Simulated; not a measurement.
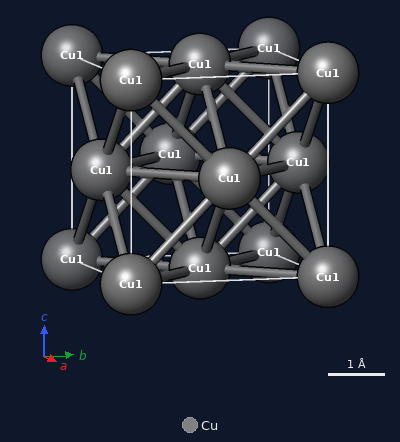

Figure 1. The input geometry of run 1 (ball-and-stick view of the cell 4 times as large as that of the calculation, set on its symmetry axes, seen slightly off an axis; atoms are numbered from 1 in the order of the input). Near neighbours in the crystal (not all of them lie inside the picture): Cu has 12 Cu at 2.60 Å.

## Cu: a changed input and its effect

System: Cu (Fm-3m, 1 atom in the cell).
Method of run 1: DFT, PBE, all-electron LAPW, scalar-relativistic, no spin polarisation.

Its volume is 1.04 times that of the source entry. Text and figures count atoms from 1; the logs count them from 0 in places.

**Input file, run 1**
```yaml
crystal:
  lattice:
    - [0.0, 1.8387671158, 1.8387671158]
    - [1.8387671158, 0.0, 1.8387671158]
    - [1.8387671158, 1.8387671158, 0.0]
  atoms:
    - { symbol: Cu, position: [0.0, 0.0, 0.0] }
kpoints:
  mp_grid: { grid: [20, 20, 20] }
scf:
  occupations: { method: fermi_dirac, width: 0.03 }
hamiltonian:
  xc: pbe
  pseudopotentials: { kind: all_electron, lapw: { basis_error: 0.0005 } }
output:
  forces: true
  stress: true
  eigenvalues: true
```

Command:
```bash
dft run input.yaml --threads 1 --pin off --max-ram 2048MiB --backend cpu --events-out ev --progress --plain --runs-dir out
```

Hardware: 1 thread of AMD EPYC (Zen 3), 64 GiB of memory available, shared host.

**Output, shortened to warnings, some set-up lines, iterations and results (run 1)**
```
Basis set: ecut = 304.8097633928899 eV, 169 PW (Γ), exchange–correlation at level 2
Symmetry: 48 space group operations
k-points: 256 of 8000
Initial density: superposition of atomic densities (chi_scale 0.1, normalization cell)
[...]
SCF iter   1: F=—  HF=-45035.141849 eV  |F-HF|=—  |Δ(HF+E_count)|=         —  Δρ=4.21e-2  dr2=1.07e-1  ethr=5.60e-4  ⟨swp⟩=2.6  Hψ=25604  notcnv=0
SCF iter   2: F=—  HF=-45036.059143 eV  |F-HF|=—  |Δ(HF+E_count)|=   9.17e-1  Δρ=2.61e-2  dr2=4.22e-2  ethr=5.60e-4  ⟨swp⟩=3.0  Hψ=12577  notcnv=0
SCF iter   3: F=—  HF=-45034.401208 eV  |F-HF|=—  |Δ(HF+E_count)|=    1.66e0  Δρ=3.12e-3  dr2=6.94e-4  ethr=3.66e-6  ⟨swp⟩=2.0  Hψ=18437  notcnv=0
SCF iter   4: F=—  HF=-45034.295973 eV  |F-HF|=—  |Δ(HF+E_count)|=   1.05e-1  Δρ=5.22e-3  dr2=1.60e-3  ethr=3.65e-6  ⟨swp⟩=3.0  Hψ=12196  notcnv=0
SCF iter   5: F=—  HF=-45034.286190 eV  |F-HF|=—  |Δ(HF+E_count)|=   9.78e-3  Δρ=9.55e-4  dr2=5.14e-5  ethr=3.65e-6  ⟨swp⟩=2.1  Hψ=9807  notcnv=0
SCF iter   6: F=—  HF=-45034.285905 eV  |F-HF|=—  |Δ(HF+E_count)|=   2.85e-4  Δρ=3.53e-5  dr2=6.43e-8  ethr=2.70e-7  ⟨swp⟩=2.0  Hψ=9623  notcnv=0
SCF iter   7: F=-45034.285905 eV  HF=-45034.285905 eV  |F-HF|=4.60e-8  |Δ(HF+E_count)|=   3.65e-8  Δρ=4.60e-6  dr2=1.66e-9  ethr=3.38e-10  ⟨swp⟩=3.0  Hψ=10228  notcnv=0
SCF 1 converged in 7 iterations: F = -45034.285905 eV  dr2 = 1.66e-9
SCF converged after 7 iterations
Free energy (F): -45034.285905 eV
Harris-Foulkes:  -45034.285905 eV  (|F-HF|=4.60e-8)
Internal energy: -45034.285077 eV  (E = F + TS)
E sigma→0 (E₀):  -45034.285491 eV
Entropy (-TS):   -0.000828 eV (-0.828 meV/atom)
Fermi energy:    15.510971 eV
--- Per-component energies (eV) ---
  E_band       = -380.023888
  E_kinetic    = 45807.042699
  E_xc         = -1840.329302
  E_electrostatic = -89000.998474  (all electrons and nuclei)
  E_smearing   = -0.000828  (= −TS)
  E_closure    = 0.000000  (closes the sum)
  E_atoms      = -45030.532457  (free atoms, spherical and without spin; not in F)
  Σ components = -45034.285905   (vs F -45034.285905, Δ=0.00e0)
  Basis errors (estimates in eV, not in F): energy 8.9e-5 per atom: plane waves 8.3e-5 (6.0e-5 summed), levels above the bands 1.7e-283, relativity 7.7e-9, radial functions 6.2e-6, core shells 5.8e-12; eigenvalues (radial functions only) 3.3e-6; not estimated: angular momenta, meshes, grids; target …
--- Forces (eV/Å), atoms counted from 1 ---
  atom   1  Cu    -0.00000000     0.00000000    -0.00000000
  max |Σ_I F_I| component: 1.31e-31 eV/Å
--- Stress (GPa, compression-positive) ---
       -5.017927       0.000000       0.000000
        0.000000      -5.017927       0.000000
        0.000000       0.000000      -5.017927
  P = ⅓ Tr σ = -5.0179 GPa (-50.179 kbar)
```

The input of run 2 differs as follows (lines with − go, lines with + come):
```diff
-  mp_grid: { grid: [20, 20, 20] }
+  mp_grid: { grid: [10, 10, 10] }
+basis:
+  xc_grid: 3
```

Predict how the results change.

The free energy of run 2 is 14.4 meV per atom higher, the joint effect of these numerical settings. The pressure goes from −5.02 to −4.83 GPa. The number of SCF iterations is the same. The irreducible k-points go from 256 to 47. On the same kind of shared host run 2 took about 0.23 times as long.

**Output, shortened to warnings, some set-up lines, iterations and results (run 2)**
```
Basis set: ecut = 304.8097633928899 eV, 169 PW (Γ), exchange–correlation at level 3
Symmetry: 48 space group operations
k-points: 47 of 1000
Initial density: superposition of atomic densities (chi_scale 0.1, normalization cell)
[...]
SCF iter   1: F=—  HF=-45035.131546 eV  |F-HF|=—  |Δ(HF+E_count)|=         —  Δρ=4.22e-2  dr2=1.07e-1  ethr=5.64e-4  ⟨swp⟩=2.6  Hψ=4696  notcnv=0
SCF iter   2: F=—  HF=-45036.044483 eV  |F-HF|=—  |Δ(HF+E_count)|=   9.13e-1  Δρ=2.62e-2  dr2=4.26e-2  ethr=5.64e-4  ⟨swp⟩=3.0  Hψ=2303  notcnv=0
SCF iter   3: F=—  HF=-45034.386918 eV  |F-HF|=—  |Δ(HF+E_count)|=    1.66e0  Δρ=3.11e-3  dr2=6.86e-4  ethr=3.61e-6  ⟨swp⟩=2.0  Hψ=3392  notcnv=0
SCF iter   4: F=—  HF=-45034.281543 eV  |F-HF|=—  |Δ(HF+E_count)|=   1.05e-1  Δρ=5.27e-3  dr2=1.65e-3  ethr=3.61e-6  ⟨swp⟩=3.0  Hψ=2241  notcnv=0
SCF iter   5: F=—  HF=-45034.271750 eV  |F-HF|=—  |Δ(HF+E_count)|=   9.79e-3  Δρ=8.70e-4  dr2=4.21e-5  ethr=3.61e-6  ⟨swp⟩=2.2  Hψ=1808  notcnv=0
SCF iter   6: F=—  HF=-45034.271526 eV  |F-HF|=—  |Δ(HF+E_count)|=   2.24e-4  Δρ=4.03e-5  dr2=8.03e-8  ethr=2.21e-7  ⟨swp⟩=2.0  Hψ=1768  notcnv=0
SCF iter   7: F=-45034.271526 eV  HF=-45034.271526 eV  |F-HF|=1.70e-8  |Δ(HF+E_count)|=   4.17e-8  Δρ=3.05e-6  dr2=8.01e-10  ethr=4.23e-10  ⟨swp⟩=2.9  Hψ=1850  notcnv=0
SCF 1 converged in 7 iterations: F = -45034.271526 eV  dr2 = 8.01e-10
SCF converged after 7 iterations
Free energy (F): -45034.271526 eV
Harris-Foulkes:  -45034.271526 eV  (|F-HF|=1.70e-8)
Internal energy: -45034.270004 eV  (E = F + TS)
E sigma→0 (E₀):  -45034.270765 eV
Entropy (-TS):   -0.001523 eV (-1.523 meV/atom)
Fermi energy:    15.440913 eV
--- Per-component energies (eV) ---
  E_band       = -380.031621
  E_kinetic    = 45807.063848
  E_xc         = -1840.327460
  E_electrostatic = -89001.006392  (all electrons and nuclei)
  E_smearing   = -0.001523  (= −TS)
  E_closure    = 0.000000  (closes the sum)
  E_atoms      = -45030.532457  (free atoms, spherical and without spin; not in F)
  Σ components = -45034.271526   (vs F -45034.271526, Δ=0.00e0)
  Basis errors (estimates in eV, not in F): energy 9.0e-5 per atom: plane waves 8.3e-5 (6.0e-5 summed), levels above the bands 9.3e-284, relativity 7.7e-9, radial functions 6.3e-6, core shells 5.8e-12; eigenvalues (radial functions only) 2.4e-6; not estimated: angular momenta, meshes, grids; target …
--- Forces (eV/Å), atoms counted from 1 ---
  atom   1  Cu    -0.00000000    -0.00000000    -0.00000000
  max |Σ_I F_I| component: 3.70e-32 eV/Å
--- Stress (GPa, compression-positive) ---
       -4.827986      -0.000000       0.000000
       -0.000000      -4.827986       0.000000
        0.000000       0.000000      -4.827986
  P = ⅓ Tr σ = -4.8280 GPa (-48.280 kbar)
```

**The two runs side by side**

| quantity | run 1 | run 2 |
| --- | --- | --- |
| outcome | converged | converged |
| free energy per atom (eV) | −45034.2859 | −45034.2715 |
| energy per atom, smearing taken to zero (eV) | −45034.2855 | −45034.2708 |
| pressure (GPa) | −5.02 | −4.83 |
| largest force (eV/Å) | 0.000 | 0.000 |
| SCF iterations | 7 | 7 |
| irreducible k-points | 256 | 47 |
| plane waves at Γ | 169 | 169 |
| wall time (shared host) | 16 s | 3.6 s |

For run 1: The cell is under a tension of 5.0 GPa at this level, so it is not at its volume of zero pressure. For run 2: These settings are looser than, or depart from, a standard set-up, so the numbers are not reference values for this system.
